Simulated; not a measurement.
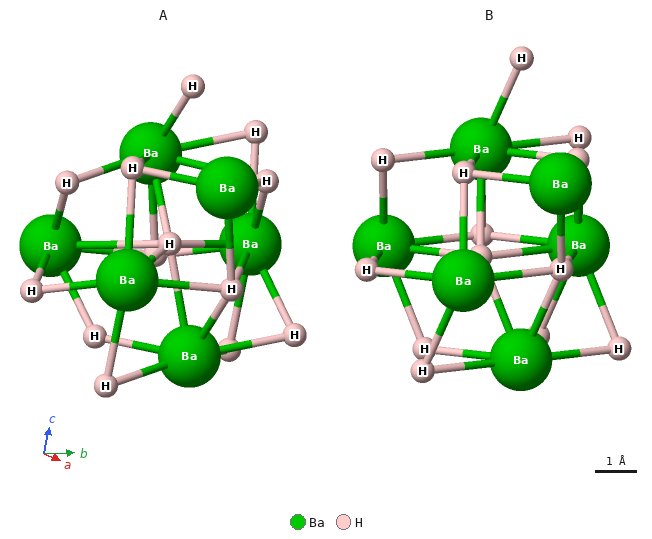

Two geometries of a crystal of BaH₂ (built on the SiO2-122 type type), drawn at one scale. One is the start of a relaxation, the other its converged end. Style: ball-and-stick. Shown: the atoms within 4.2 Å of the atom that moves most (axes of the cell of the calculation, reduced to other axes), slightly off an axis. Lengths and directions refer to the drawn axes.

Computed with DFT, PBEsol, plane waves, PAW. (plane-wave cutoff 420 eV; k-point mesh 6 × 6 × 6; occupations fermi dirac; smearing width 0.05 eV; no spin polarisation; cell and atoms relaxed; force threshold 0.01 eV/Å; at most 120 steps)

### Which one is relaxed?

Structure B is the relaxed one. Case: shaken. Over 7 accepted moves (11 points after the start) the energy falls by 59.9 meV per atom. Largest force component: 0.28 eV/Å at the start, 0.00025 eV/Å at the end. Pressure: 1.32 GPa at the start and 0.00 GPa at the end. The line search rejected the trial steps at points 1, 7 of the run, counted from 0. The SCF was repeated twice at an unchanged geometry on a basis and grid sized afresh for the cell, which shifted the energy by 0.3 meV per atom at most. An H atom moves most relative to the cell: 0.55 Å along [1 −2 −3]. Largest moves by element: H 0.55 Å, Ba 0.40 Å. Cell: a 4.234 → 4.336 Å (+2.4 %), b 4.960 → 4.835 Å (−2.5 %), c 5.170 → 5.386 Å (+4.2 %), α 80.4° → 79.6°, β 66.2° → 66.3°, γ 65.4° → 63.4°. Volume +2.3 %. Among the contacts that change: Ba–H 3.342 → 2.684 Å, Ba–H 3.278 → 2.683 Å, Ba–H 2.444 → 2.684 Å, Ba–H 2.551 → 2.755 Å. Among the angles between lasting bonds that change: Ba–H–Ba 148.7° → 126.1°, Ba–H–Ba 147.9° → 126.1°, Ba–H–Ba 146.0° → 126.1°. The space group (tolerance 0.01 Å) goes from P1 (No. 1) to Fddd (No. 70). The run took 55 s on 2 threads of Intel(R) Xeon(R) 6975P-C (Granite Rapids) (shared host), peak memory 0.52 GiB.
